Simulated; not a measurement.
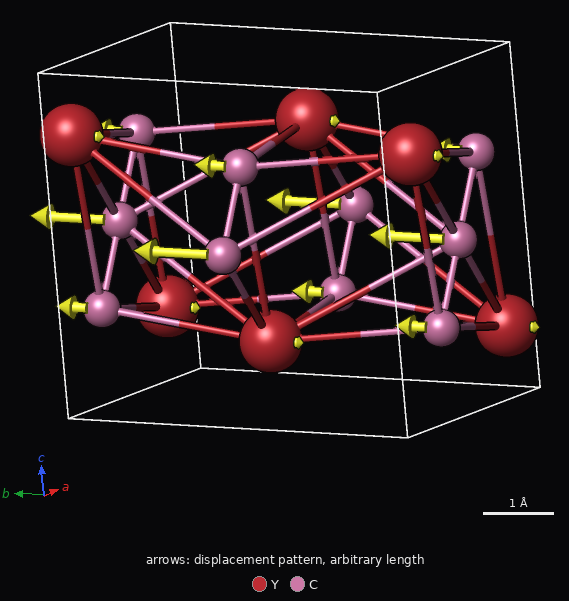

Phonons of a crystal of Y2C3 (a generated structure), at the zone centre. The optical levels lie at 145, 158, 199, 251, 274, 295, 335, 383, 472, 605, 984, 1540 cm⁻¹. One mode is drawn. Displacements are drawn as yellow arrows; their common scale and sign are arbitrary. A ball-and-stick model of the conventional cell (2 times the calculation's cell), seen from a free direction. Lengths and directions refer to the drawn axes.

Level of theory: DFT PBE, scalar-relativistic, plane waves, PAW. Settings: plane-wave cutoff 420 eV; k-point mesh 10 × 10 × 8; occupations fermi dirac; smearing width 0.15 eV; no spin polarisation.

The frequencies depend somewhat on the k-mesh and the smearing.

Which of these frequencies is the drawn mode's?

Answer. The level at 251 cm⁻¹. This is the A_u mode, optical level 4 of 12, counted from below, infrared-active by symmetry. The C (2d) and C (4i) sublattices move against the Y sublattice, along b; the kinetic energy is shared as C 85 %, Y 15 %. The crystal is a metal, so free carriers screen the infrared response.

Run time: the PBE phonon run behind this took 17 min (wall time) on one thread of Arm Neoverse V2, with a peak memory of 1.6 GiB. Command: `dft run input.yaml --threads 1 --pin off --max-ram 2560MiB --backend cpu --events-out ev --progress --plain --runs-dir out`. The host was shared with other jobs. The program was a development build.
